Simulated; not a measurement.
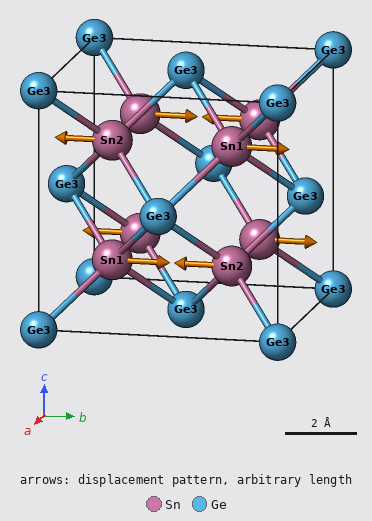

Lattice vibrations of solid Sn₂Ge (a generated structure), at the zone centre. The optical levels lie at 83 (×3), 115 (×3) cm⁻¹. One mode is drawn. The orange arrows give the relative displacements of the atoms. A ball-and-stick model of the conventional cell (4 times the calculation's cell), seen slightly off an axis. Lengths and directions refer to the drawn axes.

These are results of an electronic-structure code, DFT PBE, scalar-relativistic, plane waves, PAW, not measurements. (plane-wave cutoff 420 eV; k-point mesh 12 × 12 × 12; occupations fermi dirac; smearing width 0.15 eV; no spin polarisation)

The frequencies depend somewhat on the k-mesh and the smearing.

Question: Which of these frequencies is the drawn mode's?

Answer: The level at 83 cm⁻¹. This is the T₂g mode (triply degenerate; one member of the set is drawn), the lowest optical level, Raman-active by symmetry. The Ge atoms stay at rest; atoms of one kind move against one another, with no net shift of their sublattice.

Cost: the PBE phonon run behind this needed 39 min of wall time on 2 threads of virtual AMD Turin (Zen 5), with a peak memory of 5.7 GiB. Launch command: `dft run input.yaml --threads 2 --pin off --max-ram 6144MiB --backend cpu --events-out ev --progress --plain --runs-dir out`. The host was shared with other jobs. The program was a development build.
